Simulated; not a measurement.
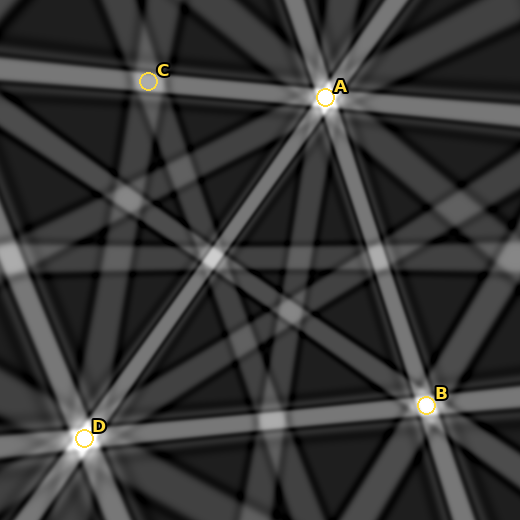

Simulated Kikuchi (electron backscatter) pattern at 20 kV: kinematic bands of width 2θ(Bragg) in gnomonic projection, seen from the camera side; the frame spans ±42° from its centre. Crystal: Cu, space group Im-3m (No. 229), a = 2.83 Å. Structure: the end point of a relaxation with DFT, PBEsol, plane waves (420 eV) with PAW, scalar-relativistic; the starting structure was generated, so it need not be a known form of this composition.

Pole A is [11-1] and pole B is [100].

**Index the poles C and D.**

C is [13-1], 29.5° from A and 72.5° from B. D is [111], 70.5° from A and 54.7° from B.

**Which band joins A and B, and how wide is it?**

It comes from the planes common to both zones. The strongest order is 0 1 1 with d = 2.002 Å, so the band is 2θ = 2.5° wide (λ = 0.0859 Å). Other orders of the same planes (0 2 2) lie on the same centre line with other widths.

The PBEsol relaxation behind this took 3.1 s of wall time on 2 threads of Intel Xeon 6975P-C (Granite Rapids). The host was shared, so the time is rough. The program was a development build.
